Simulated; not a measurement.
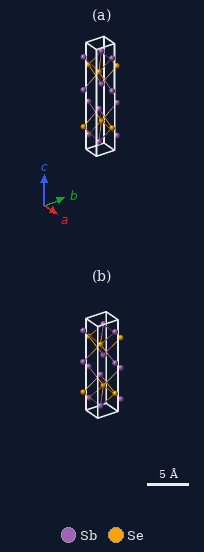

The structure of crystalline Sb2Se (a generated structure, set up in P6_3/mmc) before (top) and after (bottom) a relaxation, at one scale.

Style: ball-and-stick. Shown: the cell of the calculation, slightly off an axis.

Computed with DFT PBE, scalar-relativistic, plane waves, PAW. Set-up: plane-wave cutoff 420 eV; k-point mesh 12 × 12 × 4; occupations gaussian; smearing width 0.1 eV; no spin polarisation; cell and atoms relaxed; force threshold 0.01 eV/Å; at most 80 steps.

Describe what moved and what it gained.

Answer. The largest moves relative to the cell, 0.20 Å, are those of Sb atoms. Se stays in place. The volume changes by +7.9 %, with a = b 3.609 → 4.045 Å (+12.1 %), c 13.832 → 11.885 Å (−14.1 %). Near-neighbour distances that change, for instance: Sb–Se 2.978 → 3.092 Å. Bond angles that change, for instance: Sb–Se–Sb 91.2° → 81.9°, Sb–Se–Sb 74.6° → 81.7°, Se–Sb–Se 74.6° → 81.7°. The space group stays P6_3/mmc (No. 194). After 10 accepted moves (13 points after the start) the energy has fallen by 41.4 meV per atom. Largest force component: 0.059 eV/Å at the start, 0.0013 eV/Å at the end. Pressure: −0.03 GPa at the start and −0.01 GPa at the end. The line search rejected the trial step at point 5 of the run, counted from 0. The SCF was repeated twice at an unchanged geometry on a basis and grid sized afresh for the cell, which shifted the energy by 2.0 meV per atom at most. Cost: 8.1 min on 1 thread of Arm Neoverse V1, on a shared host, peak memory 0.68 GiB.

Limits of the set-up: without a dispersion correction the spacing of layers or molecules that only dispersion holds together is unreliable.
